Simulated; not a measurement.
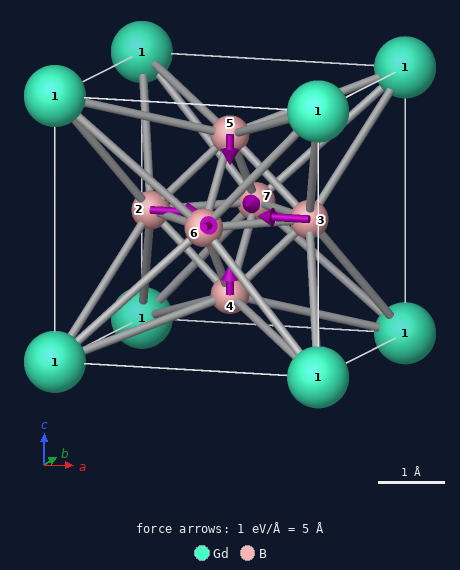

A changed version of a crystal of GdB6 (built on the CaB6 type), with the computed forces as purple arrows. Besides, the cell is strained by +3.0 % along a and none across it (volume +3.0 %). Style: ball-and-stick. Shown: the cell of the calculation, slightly off an axis.

The calculation used an electronic-structure code, DFT PBE, scalar-relativistic, plane waves, PAW. Settings: plane-wave cutoff 420 eV; k-point mesh 8 × 8 × 8; occupations gaussian; smearing width 0.05 eV; collinear spin.

### Where do the forces point?

The atoms keep their fractional coordinates. No relaxation follows. Among the bonded contacts that change: B–B 1.638 → 1.638 to 1.688 Å, B–Gd 3.022 → 3.028 to 3.064 Å, B–B 1.750 → 1.750 to 1.776 Å. The space group (tolerance 0.01 Å) goes from Pm-3m (No. 221) to P4/mmm (No. 123). Energy change: +12.4 meV per atom. The pressure goes from 0.0 to −4.7 GPa. The principal stresses (compression positive) are −12.9 GPa along a and −0.6 GPa across it. The largest forces, 0.17 eV/Å, act on B2 and B3; on B2 it points along +a. The absolute magnetisation stays at 6.85 μB per cell.

Wall times with 7 atoms in the input: PBE single point, 4.9 s; PBE cell relaxation, 9.5 s. They ran on 4 threads of Intel Xeon 6975P-C (Granite Rapids). The times give a sense of scale, and aren't a controlled comparison. The hosts were shared, so the times are rough. The program was a development build.
